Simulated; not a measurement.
# CsCl (Pm-3m): the equilibrium volume

Aim: the volume at which the pressure of CsCl (Pm-3m) vanishes.

Program: an electronic-structure code. Level of theory: DFT PBE, scalar-relativistic, plane waves, PAW. These are calculated values, not measurements.

### 1 The starting structure

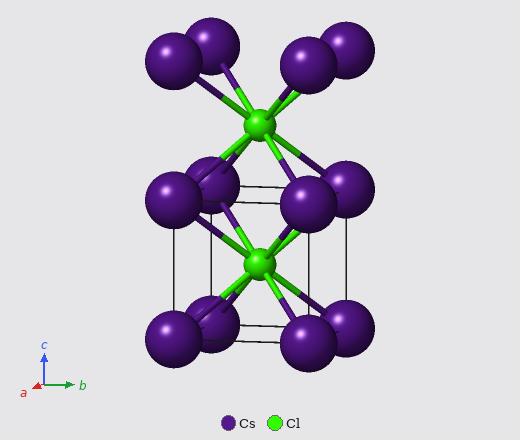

The starting structure, seen slightly off an axis (caesium purple, chlorine green). 1×1×2 cells are drawn. Atoms on the faces are drawn again on the opposite ones.

Structure file:

```cif
data_structure
_symmetry_space_group_name_H-M 'Pm-3m'
_symmetry_Int_Tables_number 221
_cell_length_a 4.1367
_cell_length_b 4.1367
_cell_length_c 4.1367
_cell_angle_alpha 90.000
_cell_angle_beta 90.000
_cell_angle_gamma 90.000
_cell_volume 70.79
loop_
_atom_site_label
_atom_site_type_symbol
_atom_site_symmetry_multiplicity
_atom_site_Wyckoff_symbol
_atom_site_fract_x
_atom_site_fract_y
_atom_site_fract_z
_atom_site_occupancy
Cs1 Cs 1 a 0.00000 0.00000 0.00000 1
Cl1 Cl 1 b 0.50000 0.50000 0.50000 1
```

### 2 At the starting volume

File input.yaml:

```yaml
crystal:
  lattice:
    - [4.1366966619, 0.0, 0.0]
    - [0.0, 4.1366966619, 0.0]
    - [0.0, 0.0, 4.1366966619]
  atoms:
    - { symbol: Cs, position: [0.0, 0.0, 0.0] }
    - { symbol: Cl, position: [0.5, 0.5, 0.5] }
basis:
  ecutwfc: 420
  ecutrho_ratio: 4
kpoints:
  mp_grid: { grid: [8, 8, 8] }
hamiltonian:
  xc: pbe
scf:
  occupations: { method: gaussian, width: 0.05 }
output:
  forces: true
  stress: true
  eigenvalues: true
```

The run is started by

```sh
$ dft run input.yaml --threads 8 --pin off --max-ram 15360MiB --backend cpu --events-out ev --progress --plain --runs-dir out
```

The runs that follow: A step to a new volume; A step to a new volume.

**Question.** What will these runs give? Wanted: volume; pressure; conventional cell; gap on the mesh.

**Answer**, as computed:

| quantity | value |
| --- | --- |
| volume | 37.187 Å³/atom |
| pressure | 0.01 GPa |
| conventional cell | a = 4.205 Å, b = 4.205 Å, c = 4.205 Å, α = 90.00°, β = 90.00°, γ = 90.00° |
| gap on the mesh | 5.01 eV |

What this shows: From the first run shown, the volume went from 35.39 to 37.19 Å³/atom (+5.1 %) in 3 runs, where the pressure is zero within 0.01 GPa.

These are semilocal Kohn-Sham gaps, which aren't the measured quantity. Such gaps usually fall short of the measured ones.

Time and hardware: 3 timed runs behind this (PBE single point; inputs of 2 atoms) took 0.4 to 0.88 s of wall time each, on 8 threads of Arm Neoverse V2. The hosts were shared, and the program was a development build.
